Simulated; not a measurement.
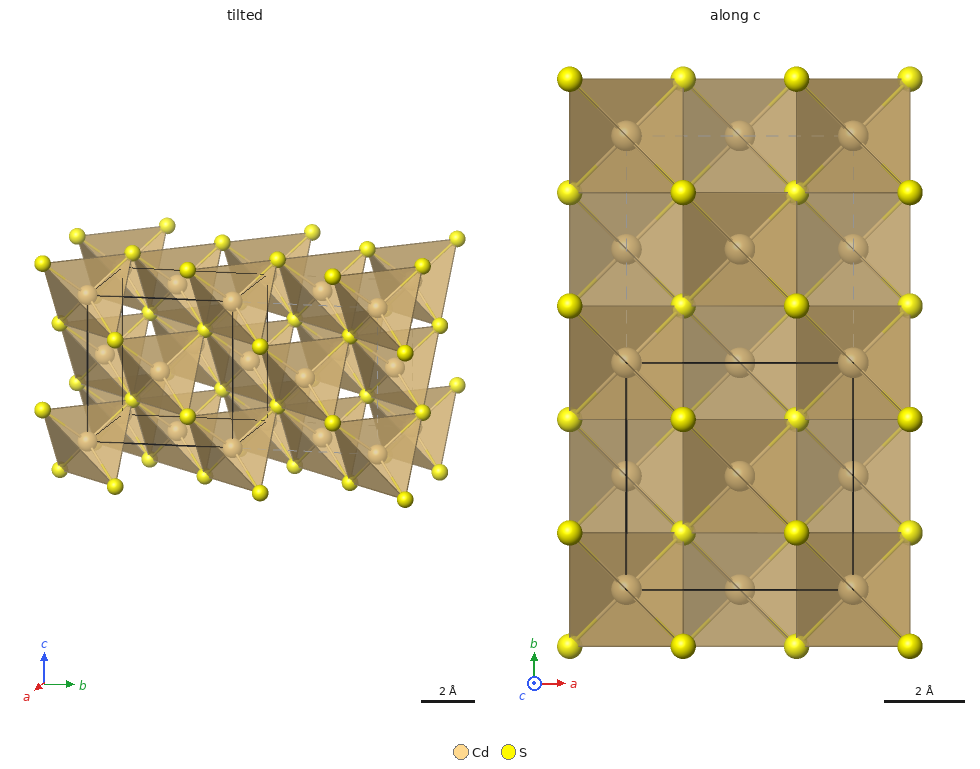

We look at a polyhedral model of the crystal slightly off an axis and along the c axis. Solid lines give the conventional unit cell, repeated here 1×2×1 times. A few atoms beyond the faces are included.

CdS, space group F-43m (No. 216), a = 5.70 Å, b = 5.70 Å, c = 5.70 Å, α = 90.00°, β = 90.00°, γ = 90.00°.

All computed values are from the program, DFT, HSE06, plane waves, PAW. Settings: a basis cut at 420 eV, k-points about 0.32 Å⁻¹ apart, no spin polarisation.

Is the electronic structure metallic or gapped?

Answer. A semiconductor at this level, with a gap of 2.32 eV, direct.

What is the computed pressure?

Answer. The computed pressure is 7.0 GPa (compressed: it would expand).

Its origin is a structure type filled with these elements by a generator (whether the compound takes this form wasn't checked). The cell was then strained or its atoms displaced on purpose. It was run through an electronic-structure code as a DFT input.

At this level of theory the cell isn't at rest (compressed, at 7 GPa), so its distances can differ from those at equilibrium, the more so the softer the solid.

Timing: the HSE06 single point behind this (2 atoms in its input) took 28 s (wall time) on one NVIDIA H100 GPU, with 2 threads of AMD EPYC 7R13 (Zen 3). The host was shared, and the program was a development build.
